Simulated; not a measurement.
**Run report: KB₉N₉, nudged elastic band (part 2 of 2)**

KB₉N₉ (slab, 19 atoms in the cell); DFT PBE, scalar-relativistic, plane waves, PAW, spin-polarised; cutoff 420 eV, 2×2×1 k-mesh, Gaussian smearing of 0.02 eV, collinear spins. One setting was made poor on purpose. It belongs to a series of runs on one base structure; here: band between the two ends.

Geometry of the input (Å; fractional positions):
```
7.5300  0.0000  0.0000
-3.7650  6.5212  0.0000
0.0000  0.0000  13.0000
B  0.0005  0.0001  0.0714
N  0.2226  0.1112  0.0713
B  0.0004  0.3334  0.0715
N  0.2226  0.4445  0.0715
B  0.0005  0.6667  0.0714
N  0.2226  0.7778  0.0713
B  0.3338  0.0001  0.0714
N  0.5560  0.1112  0.0713
B  0.3336  0.3333  0.0714
N  0.5560  0.4445  0.0715
B  0.3336  0.6667  0.0714
N  0.5560  0.7778  0.0716
B  0.6671  0.0002  0.0714
N  0.8893  0.1112  0.0714
B  0.6671  0.3333  0.0714
N  0.8893  0.4445  0.0714
B  0.6671  0.6667  0.0713
N  0.8893  0.7778  0.0714
K  0.5935  0.6422  0.3993
```

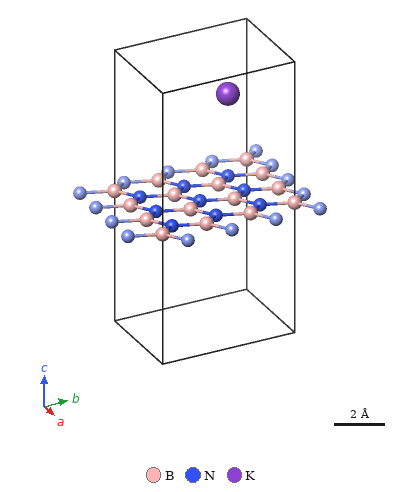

The structure as given in the input (ball-and-stick view of the cell of the calculation, with the vacuum cut short, seen slightly off an axis; neighbours outside the cell are drawn fainter). An atom can appear more than once, as a periodic image.

What the program printed, continued:
```
NEB image 2
preconditioner: auto → Resta (q_TF=auto, 1.934 Å⁻¹)  ε∞=1.7  [insulator: Δε(μ)=0.081 eV  Ē_g=14.105 eV  σ=0.020 eV  W_gap=1.00  n_scr=86 (ndim 8)  ℏωp=11.5 eV  f_vac=0.567  D(μ)=0.95/eV (n_scr^D=2)  ε∞_Penn≈1.7  vacuum switching on, ρ_ref=1.4e-2 e/Å³]
spin=Collinear: Resta preconditioning applied to the charge; magnetization (m = ρ↑ − ρ↓) channel mixes plain (no charge-response kernel on spin).
preconditioner: auto → LDOS  [metal: Δε(μ)=0.004 eV  Ē_g=12.786 eV  σ=0.020 eV  W_gap=0.12  n_scr=86 (ndim 8)  ℏωp=11.5 eV  f_vac=0.600  D(μ)=27.89/eV (n_scr^D=244)]
spin=Collinear: LDOS preconditioning applied to the charge; magnetization (m = ρ↑ − ρ↓) channel mixes plain (no charge-response kernel on spin).
Mixer restart at iter 7: flushing history
spin-set hold released at iteration 7 (site moments contracting): the magnetisation degrees of freedom join the quasi-Newton model from the next iteration; the mixer history was flushed
The SCF converged. Along the directions that its mixing steps explored, a Ritz value of the dielectric operator 1 − χ₀K read negative at each of the last 4 readings (its real part and the size of its imaginary part sum to between -0.54 and -0.46).
NEB image 3
preconditioner: auto → Resta (q_TF=auto, 1.934 Å⁻¹)  ε∞=1.7  [insulator: Δε(μ)=0.082 eV  Ē_g=14.107 eV  σ=0.020 eV  W_gap=1.00  n_scr=86 (ndim 8)  ℏωp=11.5 eV  f_vac=0.567  D(μ)=0.95/eV (n_scr^D=2)  ε∞_Penn≈1.7  vacuum switching on, ρ_ref=1.4e-2 e/Å³]
spin=Collinear: Resta preconditioning applied to the charge; magnetization (m = ρ↑ − ρ↓) channel mixes plain (no charge-response kernel on spin).
preconditioner: auto → LDOS  [metal: Δε(μ)=0.003 eV  Ē_g=12.844 eV  σ=0.020 eV  W_gap=0.09  n_scr=86 (ndim 8)  ℏωp=11.5 eV  f_vac=0.600  D(μ)=28.01/eV (n_scr^D=244)]
spin=Collinear: LDOS preconditioning applied to the charge; magnetization (m = ρ↑ − ρ↓) channel mixes plain (no charge-response kernel on spin).
Mixer restart at iter 7: flushing history
spin-set hold released at iteration 7 (site moments contracting): the magnetisation degrees of freedom join the quasi-Newton model from the next iteration; the mixer history was flushed
The SCF converged. Along the directions that its mixing steps explored, a Ritz value of the dielectric operator 1 − χ₀K read negative at each of the last 4 readings (its real part and the size of its imaginary part sum to between -0.41 and -0.40).
NEB image 2
NSCF: frozen V_eff on 4 k-points
NEB image 3
NSCF: frozen V_eff on 4 k-points
NEB image 1
NSCF: frozen V_eff on 4 k-points
the search or the solves at the SCF's close may have found levels that the self-consistency loop had missed (the run counts none). By its estimate they hold under 1e-12 electrons; where the run keeps them, the occupations were computed again with them
the band table was solved once a step of the walk had ended and its energy, with any forces and stress, was formed, with the checks that follow a solve (3398 applications of the Hamiltonian). They found nothing against the state; the energy, forces and stress were not computed again (output.eigenvalues in the input reference)
NEB iter   1: max|band force component| = 2.597e-2 eV/Å  barrier→ = 0.0000 eV  barrier← = 0.0000 eV  CI = image 1  Δτ_max = 0.0000 Å  (199 SCF iters)
  M     (μB):  +0.5000  +0.5000  +0.5000  +0.5000  +0.5000
  M_abs (μB):   0.5013   0.5013   0.5013   0.5013   0.5013
No search for a lower state was made along the close's negative reading: the deck asks for none (scf.lower_state_search: off) (following: asked_to_warn; scf.lower_state_search in the input reference).
Magnetization: 0.5000 μB (40.7500 up, 40.2500 down)
Absolute magnetization: 0.5013 μB (∫|ρ↑−ρ↓|, with the PAW one-centre terms)
Spin contamination: 0.0010 ħ² per cell (⟨S²⟩ above its minimum at these occupations)
Per-site moments (μB) at R_I (Å): [(1.69172951795607e-5, 0.5976291146499263), (0.0002375172061770493, 0.5976291146499263), (4.561978640784611e-6, 0.5976552327337314), (0.00020627486299209234, 0.5977215527601366), (1.7623732943903755e-5, 0.5976413669162562), (0.00022145193735220088, 0.5975513573197319), (-6.272277816802848e-6, 0.5977284067560277), (0.00024123255922313402, 0.5975259109601109), (8.016149795984972e-6, 0.5976344671080013), (0.0005592319026527575, 0.5977428910669638), (2.3234504594312997e-5, 0.5975513573197319), (0.0008060186472197967, 0.5978548850931875), (2.122996579626607e-5, 0.5975259109601109), (0.000278212697169228, 0.5977379246427641), (7.396365789434463e-6, 0.5976216307157539), (0.0001831995525778757, 0.597642287064926), (2.4088624198836665e-5, 0.5977378316085636), (0.0006937721457523374, 0.5977378316085636), (0.13906809727938008, 1.7669051087352377)]
Free energy (F): -6418.848232 eV
Harris-Foulkes:  -6418.848232 eV  (|F-HF|=3.08e-9)
Internal energy: -6418.844378 eV  (E = F + TS)
E sigma→0 (E₀):  -6418.846305 eV
Entropy (-TS):   -0.003854 eV (-0.203 meV/atom)
Fermi energy:    1.002204 eV
--- Per-component energies (eV) ---
  E_band       = -856.118599
  E_kinetic    = 1897.031602
  E_local      = -17540.039336  (includes V_loc(G=0)·N_el)
  E_nonlocal   = 532.628378
  E_hartree    = 7838.609659
  E_xc         = -960.994060
  E_vxc        = -1188.999255  (∫ρ·V_xc dr)
  E_paw        = -2642.748494  (= ΣΔE_a)
  E_vpaw       = -233.966502  (= ΣTr[D̂ρ^β])
  E_aug_tail   = 0.000897  (compensation charges beyond the density's cutoff)
  E_ewald      = 4456.666976
  E_smearing   = -0.003854  (= −TS)
  E_closure    = -0.000000  (closes the sum)
  Σ components = -6418.848232   (vs F -6418.848232, Δ=0.00e0)
--- Forces (eV/Å), atoms counted from 1 ---
  atom   1  B      0.00821812     0.01760441     0.00186339
  atom   2  N      0.00060441    -0.00452143    -0.00446169
  atom   3  B      0.01129853     0.00338668     0.00037834
  atom   4  N     -0.00143043     0.00475440    -0.00509630
[...]
  atom   5  B      0.01034217    -0.00357467    -0.00383779
  atom   6  N      0.00017660    -0.00061964     0.00145798
  atom   7  B     -0.01132273     0.00319298    -0.00219450
  atom   8  N      0.00374945    -0.00208098     0.00444304
  atom   9  B     -0.00764501    -0.00267682     0.00827009
  atom  10  N      0.00540483     0.00653959    -0.00107748
  atom  11  B     -0.00936712    -0.01684961    -0.00021807
  atom  12  N      0.00465668     0.00339161     0.00736760
  atom  13  B      0.00294914     0.01090289    -0.00776953
  atom  14  N     -0.00429554    -0.00731094     0.00140032
  atom  15  B     -0.00361925     0.00301616    -0.00305181
  atom  16  N     -0.00380242     0.00271019     0.00423518
  atom  17  B     -0.00111745    -0.01527125    -0.00947437
  atom  18  N     -0.00466891    -0.00280838     0.00739604
  atom  19  K     -0.00013094     0.00021424     0.00028267
  max |Σ_I F_I| component: 8.69e-5 eV/Å
--- Band table (eV; the first three rows and the last of 8) ---
  k-point 0 ↑: bands = ["-32.1401", "-20.2158", "-18.2958", "-18.2934", "-18.2886", "-18.2810", "-18.2785", "-18.2770", "-16.5794", "-16.5784", "-15.6188", "-15.6128", "-15.6124", "-10.4620", "-10.4617", "-9.7475", "-9.7462", "-9.4571", "-9.4542", "-9.4516", "-9.4499", "-9.4479", "-9.4454", "-7.8106", "-6.1737", "-6.1713", "-6.1698", "-6.1661", "-6.1645", "-6.1625", "-5.1932", "-5.1810", "-5.1743", "-5.1587", "-5.1544", "-5.1487", "-3.9376", "-3.9375", "-2.5934", "-2.5917", "0.3923", "2.0677", "2.0776", "2.1678", "2.4275", "3.5920", "3.5929", "3.6088", "3.6119", "3.6420", "4.0512", "4.0725", "4.3830", "4.4430", "4.4692", "4.4707", "4.6114", "4.6345", "4.7840", "5.0002"]
  k-point 1 ↑: bands = ["-32.1401", "-19.6974", "-19.6866", "-18.7138", "-18.7133", "-17.2522", "-17.2458", "-17.2430", "-17.2376", "-17.1529", "-15.6188", "-15.6129", "-15.6124", "-11.4517", "-10.6363", "-10.6315", "-10.6280", "-10.6244", "-8.1015", "-8.1002", "-7.8926", "-7.8908", "-7.8869", "-7.8847", "-7.1162", "-7.0917", "-6.7186", "-6.5042", "-6.5036", "-5.9047", "-5.8986", "-5.7680", "-5.7667", "-4.8229", "-4.8154", "-3.6678", "-3.6570", "-3.6559", "-3.6441", "-3.4923", "0.9954", "1.6839", "2.1854", "2.7514", "2.8287", "2.8577", "2.8705", "2.8723", "3.0587", "3.0860", "3.1225", "3.2331", "3.3771", "3.9320", "4.5017", "4.5307", "4.8246", "4.8676", "4.9896", "5.3733"]
  k-point 2 ↑: bands = ["-32.1401", "-19.6974", "-19.6866", "-18.7141", "-18.7130", "-17.2513", "-17.2484", "-17.2403", "-17.2386", "-17.1529", "-15.6188", "-15.6128", "-15.6125", "-11.4517", "-10.6352", "-10.6334", "-10.6266", "-10.6251", "-8.1011", "-8.1005", "-7.8926", "-7.8906", "-7.8872", "-7.8847", "-7.1161", "-7.0918", "-6.7186", "-6.5042", "-6.5036", "-5.9053", "-5.8980", "-5.7688", "-5.7659", "-4.8219", "-4.8163", "-3.6668", "-3.6610", "-3.6517", "-3.6453", "-3.4923", "0.9964", "1.6825", "2.1853", "2.7530", "2.8272", "2.8532", "2.8701", "2.8771", "3.0611", "3.0836", "3.1216", "3.2334", "3.3765", "3.9338", "4.5021", "4.5288", "4.8270", "4.8683", "4.9901", "5.3718"]
  k-point 3 ↓: bands = ["-32.1087", "-19.6949", "-19.6871", "-18.7130", "-18.7121", "-17.2489", "-17.2478", "-17.2394", "-17.2387", "-17.1517", "-15.5721", "-15.5676", "-15.5671", "-11.4510", "-10.6343", "-10.6332", "-10.6253", "-10.6245", "-8.1004", "-8.0998", "-7.8920", "-7.8906", "-7.8860", "-7.8839", "-7.1129", "-7.0927", "-6.7180", "-6.5037", "-6.5028", "-5.9042", "-5.8977", "-5.7674", "-5.7646", "-4.8208", "-4.8162", "-3.6621", "-3.6608", "-3.6494", "-3.6450", "-3.4904", "1.2319", "1.8327", "2.1862", "2.8335", "2.8541", "2.8721", "2.8758", "3.0156", "3.2327", "3.2400", "3.2959", "3.2991", "3.4130", "4.1560", "4.6349", "4.7139", "4.8774", "4.8908", "5.0278", "5.5116"]
this run last wrote the band of iteration 1 to [file]
--- NEB band (5 images, 1 band iterations, 199 SCF iterations) ---
  forward barrier  = 0.000043 eV
  backward barrier = 0.000043 eV
  lagrangian_above_aufbau_ev (what the smearing adds, to first order; not taken off the barriers): saddle image -0.003773 eV, end points -0.003741 and -0.003770 eV
  climbing image's point = of an order that was not read
  energies are F+E_penalty+E_count in eV, relative to image 0
  image     s (Å)  Δ vs image 0  max|band force component| (eV/Å)     M (μB)  M_abs (μB)
      0    0.0000      0.000000                                 —    +0.5000      0.5013
  *   1    0.6108      0.000043                          1.762e-2    +0.5000      0.5013
      2    1.2215     -0.000236                          2.597e-2    +0.5000      0.5013
      3    1.8323     -0.000129                          1.985e-2    +0.5000      0.5013
      4    2.4431     -0.000000                                 —    +0.5000      0.5013
  climbing-image geometry (image 1):
  cell:  # Å, volume = 638.3574 Å³
    - [7.53, 0.0, 0.0]
    - [-3.765, 6.521171, 0.0]
    - [0.0, 0.0, 13.0]
  atoms:
    - { symbol: B, position: [0.00046574249999999995, 0.00012202500000000001, 0.0713573975] }
    - { symbol: N, position: [0.22263408250000002, 0.11116373750000001, 0.071333225] }
    - { symbol: B, position: [0.00039219499999995633, 0.33341053249999997, 0.07148884750000001] }
    - { symbol: N, position: [0.22263379000000003, 0.44449917750000006, 0.071482945] }
    - { symbol: B, position: [0.00045881750000009713, 0.6666705325000001, 0.071396135] }
    - { symbol: N, position: [0.222631675, 0.7778317225, 0.071337125] }
    - { symbol: B, position: [0.33376398, 4.9925e-5, 0.07138124500000001] }
    - { symbol: N, position: [0.5559691874999999, 0.111166965, 0.071303315] }
    - { symbol: B, position: [0.333676475, 0.33333405250000003, 0.07138852000000001] }
    - { symbol: N, position: [0.55596608, 0.4444980875, 0.07147609250000002] }
    - { symbol: B, position: [0.33364116, 0.6667018425, 0.0714246425] }
    - { symbol: N, position: [0.5559669624999999, 0.77783015, 0.0715653175] }
    - { symbol: B, position: [0.66709104, 0.00015894750000000003, 0.07141165000000001] }
    - { symbol: N, position: [0.8892997925, 0.11116583499999999, 0.07145856750000001] }
    - { symbol: B, position: [0.6671233175, 0.333332435, 0.07140397000000001] }
    - { symbol: N, position: [0.8893010025000001, 0.444497295, 0.07138048999999999] }
    - { symbol: B, position: [0.6670969575, 0.666708475, 0.0713039725] }
    - { symbol: N, position: [0.8893055325000001, 0.7778345075, 0.0714496225] }
    - { symbol: K, position: [0.6768615450000002, 0.7255817775000001, 0.39927271] }
```

The last band as extended XYZ (Å, eV, eV/Å):
```
19
Lattice="7.5300 0.0000 0.0000 -3.7650 6.5212 0.0000 0.0000 0.0000 13.0000" Properties=species:S:1:pos:R:3:forces:R:3 image=0 energy=-6418.84828
B     0.0030    0.0009    0.9280    0.0006  -0.0015   0.0005
N     1.2579    0.7249    0.9269    0.0015   0.0004   0.0014
B    -1.2524    2.1740    0.9297    0.0023   0.0012  -0.0044
N     0.0029    2.8987    0.9296    0.0005   0.0002  -0.0003
B    -2.5066    4.3475    0.9281   -0.0008   0.0015  -0.0001
N    -1.2521    5.0724    0.9271    0.0010   0.0011   0.0014
B     2.5129    0.0004    0.9279   -0.0039  -0.0024  -0.0053
N     3.7679    0.7249    0.9269    0.0003   0.0002   0.0057
B     1.2575    2.1734    0.9281   -0.0028   0.0003   0.0001
N     2.5129    2.8987    0.9299    0.0009  -0.0001   0.0019
B     0.0020    4.3477    0.9281   -0.0010  -0.0024   0.0004
N     1.2579    5.0724    0.9306    0.0004   0.0008   0.0016
B     5.0228    0.0013    0.9284    0.0032  -0.0016  -0.0036
N     6.2779    0.7249    0.9284   -0.0016  -0.0003   0.0027
B     3.7686    2.1736    0.9284    0.0004   0.0034  -0.0037
N     5.0229    2.8986    0.9283   -0.0011  -0.0013   0.0030
B     2.5133    4.3479    0.9266    0.0017   0.0013  -0.0002
N     3.7679    5.0724    0.9285   -0.0012  -0.0007  -0.0010
K     2.0512    4.1882    5.1905   -0.0003  -0.0001   0.0001
19
Lattice="7.5300 0.0000 0.0000 -3.7650 6.5212 0.0000 0.0000 0.0000 13.0000" Properties=species:S:1:pos:R:3:forces:R:3 image=1 energy=-6418.84823
B     0.0030    0.0008    0.9276    0.0082   0.0176   0.0019
N     1.2579    0.7249    0.9273    0.0006  -0.0045  -0.0045
B    -1.2523    2.1742    0.9294    0.0113   0.0034   0.0004
N     0.0029    2.8987    0.9293   -0.0014   0.0048  -0.0051
B    -2.5066    4.3475    0.9282    0.0103  -0.0036  -0.0038
N    -1.2521    5.0724    0.9274    0.0002  -0.0006   0.0015
B     2.5131    0.0003    0.9280   -0.0113   0.0032  -0.0022
N     3.7679    0.7249    0.9269    0.0037  -0.0021   0.0044
B     1.2576    2.1737    0.9281   -0.0076  -0.0027   0.0083
N     2.5129    2.8986    0.9292    0.0054   0.0065  -0.0011
B     0.0022    4.3477    0.9285   -0.0094  -0.0169  -0.0002
N     1.2579    5.0724    0.9303    0.0047   0.0034   0.0074
B     5.0226    0.0010    0.9284    0.0029   0.0109  -0.0078
N     6.2779    0.7249    0.9290   -0.0043  -0.0073   0.0014
B     3.7684    2.1737    0.9283   -0.0036   0.0030  -0.0031
N     5.0229    2.8986    0.9279   -0.0038   0.0027   0.0042
B     2.5131    4.3477    0.9270   -0.0011  -0.0153  -0.0095
N     3.7679    5.0724    0.9288   -0.0047  -0.0028   0.0074
K     2.3650    4.7316    5.1905   -0.0001   0.0002   0.0003
19
Lattice="7.5300 0.0000 0.0000 -3.7650 6.5212 0.0000 0.0000 0.0000 13.0000" Properties=species:S:1:pos:R:3:forces:R:3 image=2 energy=-6418.84851
B     0.0031    0.0007    0.9273    0.0104   0.0260  -0.0026
N     1.2579    0.7249    0.9277   -0.0017  -0.0080  -0.0045
B    -1.2523    2.1745    0.9290    0.0104   0.0057   0.0024
N     0.0029    2.8987    0.9290   -0.0029   0.0056  -0.0046
B    -2.5065    4.3474    0.9282    0.0149  -0.0108  -0.0066
N    -1.2521    5.0724    0.9277   -0.0019  -0.0013   0.0038
B     2.5132    0.0002    0.9280   -0.0089   0.0078  -0.0014
N     3.7679    0.7249    0.9270    0.0039  -0.0041   0.0007
B     1.2577    2.1740    0.9280   -0.0045  -0.0006   0.0099
N     2.5129    2.8986    0.9284    0.0053   0.0087  -0.0047
B     0.0023    4.3477    0.9289   -0.0082  -0.0197  -0.0020
N     1.2579    5.0724    0.9301    0.0063   0.0042   0.0083
B     5.0224    0.0008    0.9283   -0.0014   0.0140  -0.0066
N     6.2779    0.7249    0.9295   -0.0022  -0.0105   0.0009
B     3.7683    2.1739    0.9281   -0.0058   0.0030   0.0013
N     5.0229    2.8986    0.9276   -0.0024   0.0056   0.0021
B     2.5129    4.3475    0.9273   -0.0067  -0.0254  -0.0098
N     3.7679    5.0724    0.9292   -0.0047  -0.0003   0.0136
K     2.6787    5.2751    5.1905    0.0000   0.0002  -0.0001
19
Lattice="7.5300 0.0000 0.0000 -3.7650 6.5212 0.0000 0.0000 0.0000 13.0000" Properties=species:S:1:pos:R:3:forces:R:3 image=3 energy=-6418.84840
B     0.0032    0.0006    0.9269    0.0124   0.0199  -0.0026
N     1.2579    0.7249    0.9281   -0.0022  -0.0067  -0.0057
B    -1.2523    2.1748    0.9287    0.0122   0.0066  -0.0004
N     0.0029    2.8987    0.9287   -0.0044   0.0027  -0.0037
B    -2.5064    4.3474    0.9283    0.0130  -0.0045  -0.0068
N    -1.2521    5.0724    0.9280   -0.0032  -0.0017   0.0028
B     2.5133    0.0002    0.9280   -0.0085   0.0052   0.0006
N     3.7679    0.7249    0.9270    0.0045  -0.0014   0.0020
B     1.2578    2.1743    0.9280   -0.0034  -0.0008   0.0091
N     2.5129    2.8986    0.9277    0.0060   0.0060  -0.0032
B     0.0025    4.3477    0.9293   -0.0033  -0.0131  -0.0009
N     1.2579    5.0724    0.9298    0.0058   0.0048   0.0036
B     5.0222    0.0005    0.9282   -0.0040   0.0036  -0.0062
N     6.2779    0.7249    0.9301   -0.0021  -0.0069   0.0034
B     3.7681    2.1740    0.9280   -0.0088   0.0017  -0.0030
N     5.0229    2.8987    0.9272   -0.0015   0.0033   0.0054
B     2.5127    4.3473    0.9277   -0.0100  -0.0186  -0.0053
N     3.7679    5.0724    0.9296   -0.0025   0.0002   0.0113
K     2.9925    5.8185    5.1905   -0.0001  -0.0001  -0.0002
19
Lattice="7.5300 0.0000 0.0000 -3.7650 6.5212 0.0000 0.0000 0.0000 13.0000" Properties=species:S:1:pos:R:3:forces:R:3 image=4 energy=-6418.84828
B     0.0033    0.0005    0.9266    0.0017   0.0013  -0.0002
N     1.2579    0.7249    0.9285   -0.0011  -0.0007  -0.0010
B    -1.2522    2.1750    0.9284    0.0033  -0.0016  -0.0036
N     0.0029    2.8987    0.9284   -0.0017  -0.0003   0.0026
B    -2.5064    4.3473    0.9284    0.0004   0.0034  -0.0037
N    -1.2521    5.0724    0.9283   -0.0012  -0.0013   0.0030
B     2.5134    0.0001    0.9281   -0.0009   0.0015  -0.0001
N     3.7679    0.7249    0.9271    0.0010   0.0011   0.0014
B     1.2580    2.1746    0.9280    0.0006  -0.0015   0.0005
N     2.5129    2.8986    0.9269    0.0015   0.0003   0.0014
B     0.0026    4.3477    0.9297    0.0024   0.0012  -0.0044
N     1.2579    5.0724    0.9296    0.0005   0.0002  -0.0004
B     5.0220    0.0002    0.9281   -0.0010  -0.0024   0.0003
N     6.2779    0.7249    0.9306    0.0004   0.0008   0.0016
B     3.7679    2.1741    0.9279   -0.0039  -0.0024  -0.0053
N     5.0229    2.8987    0.9269    0.0003   0.0002   0.0057
B     2.5125    4.3472    0.9281   -0.0028   0.0003   0.0001
N     3.7679    5.0724    0.9299    0.0009  -0.0001   0.0019
K     3.3062    6.3619    5.1905   -0.0003  -0.0001   0.0001
```

Results in brief:

| quantity | value |
| --- | --- |
| outcome | converged |
| barrier, forward | 0.000 eV |
| barrier, backward | 0.000 eV |
| electrons treated | 81 |
| hardware | 2 threads of Intel Xeon (Sapphire Rapids), 16 GiB of memory available, shared host |
| wall time | 2.9 min (CPU time 4.9 min) |
| peak memory | 1.9 GiB |

Notes:

The electronic state found may not be the lowest one. The program warns: a screening estimate came out negative during mixing. A deliberately poor setting: loose force. The order of the saddle point was not checked.
